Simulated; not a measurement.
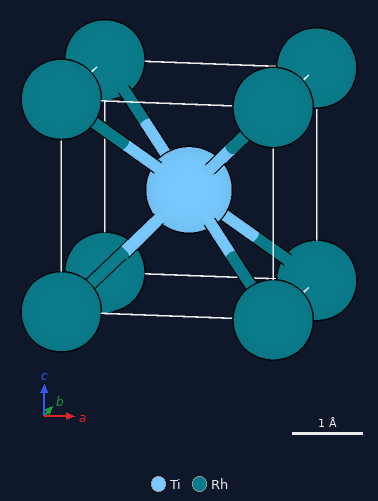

Lattice vibrations of a crystal of TiRh (a generated structure), space group Pm-3m (No. 221), at the zone centre. A ball-and-stick model of the cell of the calculation, seen slightly off an axis.

The calculation used DFT PBE, scalar-relativistic, plane waves, PAW. Set-up: plane-wave cutoff 420 eV; k-point mesh 18 × 18 × 18; occupations fermi dirac; smearing width 0.15 eV; no spin polarisation.

The frequencies depend somewhat on the k-mesh and the smearing.

Q: Which optical modes does it have, at what frequencies, and is it stable there?

A: The calculation's cell holds 2 atoms, so there are 3 optical modes, in 1 level. The optical modes span T₁u. No level is unstable.

```csv
level,symmetry,frequency (cm⁻¹),activity
1,T₁u,177,infrared-active
```

In this calculation the crystal has no gap, so free carriers would screen its infrared response.

The displacement patterns (one member of each degenerate set):

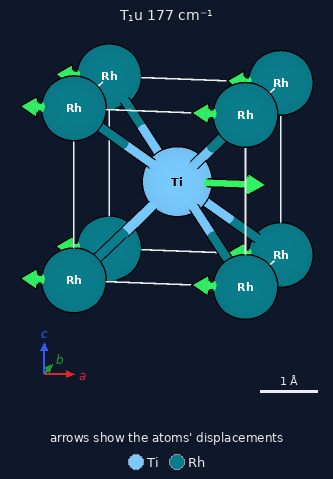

The PBE phonon run behind this took 2.7 min of wall time on one thread of Intel Xeon at 2.5 GHz (Skylake/Cascade Lake), with a peak memory of 1.2 GiB. The host was shared, so the time is rough. The program was a development build.
